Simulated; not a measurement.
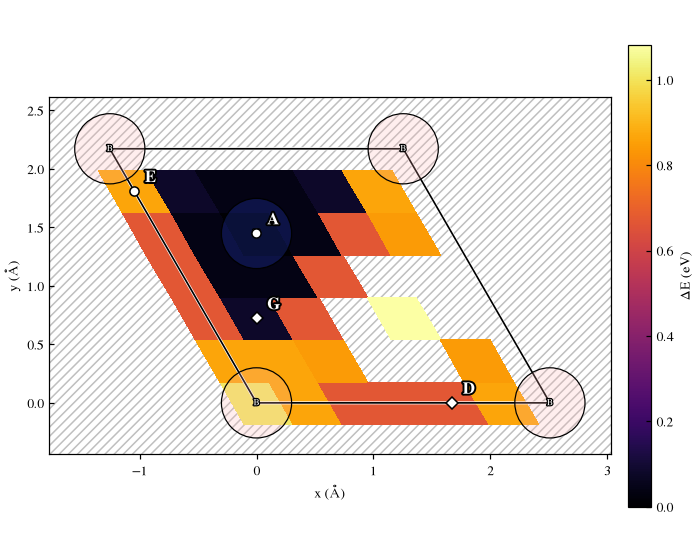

O on a two-dimensional sheet of BN of the honeycomb type (8 atoms of substrate and one adsorbate in a 2 × 2 cell). O is moved over the surface cell; relaxed at each place: the height of the adsorbate's atoms; substrate rigid; the origin of the map has the adsorbate above B1. Places are given modulo a cell vector. The map is drawn in real space over the plane of the surface. The grid has 6 × 6 points; 9 points were computed and 21 follow by symmetry. At 6 points there is no value. Places are given in fractions of the 1 × 1 surface cell. Energies: eV, counted from the lowest grid point. Energies and slopes of some neighbouring points disagree (a jump in structure or state, or too coarse a mesh). The magnetic moment jumps between some neighbouring points. The calculation used DFT PBE+D3(BJ), scalar-relativistic, plane waves, PAW. Settings: cutoff 420 eV, k-mesh 6×6×1, gaussian smearing 0.05 eV, spin-polarised.

In the figure: one coloured cell a grid point, labelled circles for the atoms of the top layer, the outline of one cell of the plane, hatched blanks where no value was computed, lettered points.

**Rank the lettered points by energy, lowest first.**

A (0.00 eV), G (0.08 eV), D (0.67 eV), E (0.86 eV).

PAW datasets: the set soft_1.

Cost: the run behind this (9 atoms in its input) took 22 min of wall time on one thread of Intel Xeon Platinum 8259CL (Skylake/Cascade Lake). Launch command: `dft run input.yaml --threads 1 --pin off --max-ram 3072MiB --backend cpu --events-out ev --progress --plain --runs-dir out`. The host was shared with other jobs. The program was a development build.
